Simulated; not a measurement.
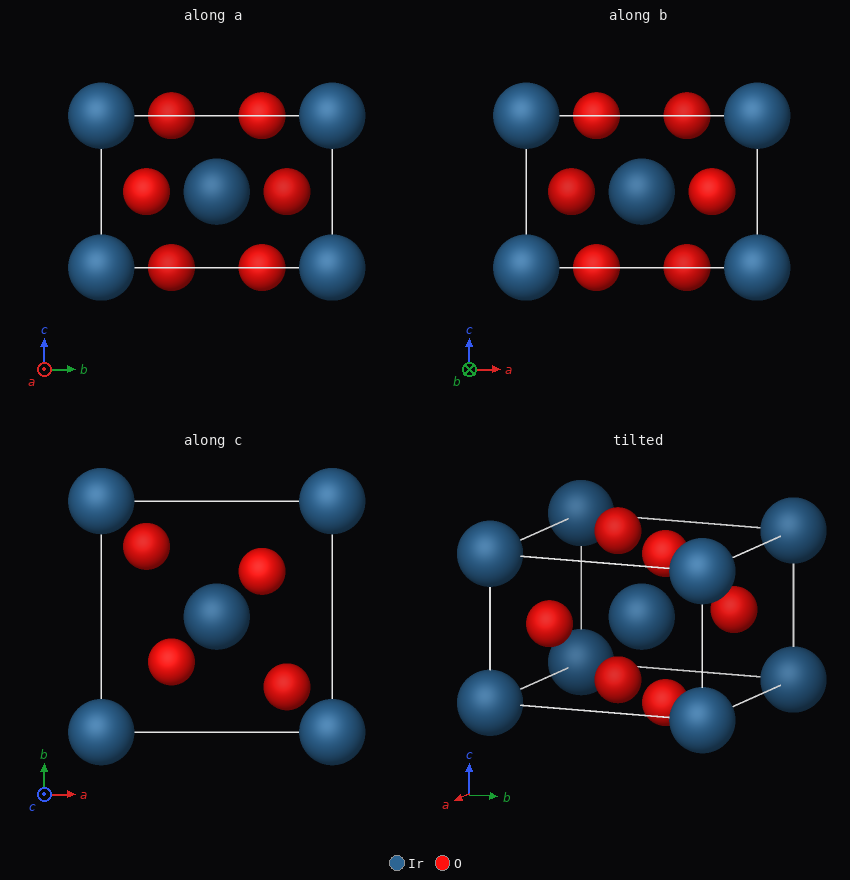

We look at a spheres-only model of the crystal along the a axis, along the b axis, along the c axis and slightly off an axis. The box is the conventional unit cell; atoms on or close to its faces, edges and corners are drawn wherever they repeat.

Lattice parameters: a = 4.5765 Å, b = 4.5765 Å, c = 3.0083 Å, α = 90.000°, β = 90.000°, γ = 90.000°.

### Write down what is shown as a CIF in P1 with every atom of the cell, with free fractional coordinates to two decimals.

```cif
data_structure
_symmetry_space_group_name_H-M 'P 1'
_symmetry_Int_Tables_number 1
_cell_length_a 4.5765
_cell_length_b 4.5765
_cell_length_c 3.0083
_cell_angle_alpha 90.000
_cell_angle_beta 90.000
_cell_angle_gamma 90.000
_cell_volume 63.01
loop_
_atom_site_label
_atom_site_type_symbol
_atom_site_fract_x
_atom_site_fract_y
_atom_site_fract_z
_atom_site_occupancy
Ir1 Ir 0.00 0.00 0.00 1
Ir2 Ir 0.50 0.50 0.50 1
O1 O 0.30 0.30 0.00 1
O2 O 0.70 0.70 0.00 1
O3 O 0.80 0.20 0.50 1
O4 O 0.20 0.80 0.50 1
```

Origin: a generated cell, made by putting these elements into a known structure type (the compound may or may not exist in this form); unrelaxed. It was the input of a calculation with the program.

Time and hardware: the run behind this (6 atoms in its input) needed 33 s (wall time) on 2 threads of AMD EPYC 9R45 (Zen 5), with a peak memory of 1 GiB. The command was `dft run input.yaml --threads 2 --pin off --max-ram 5120MiB --backend cpu --events-out ev --progress --plain --runs-dir out`. The host was shared, and the program was a development build.
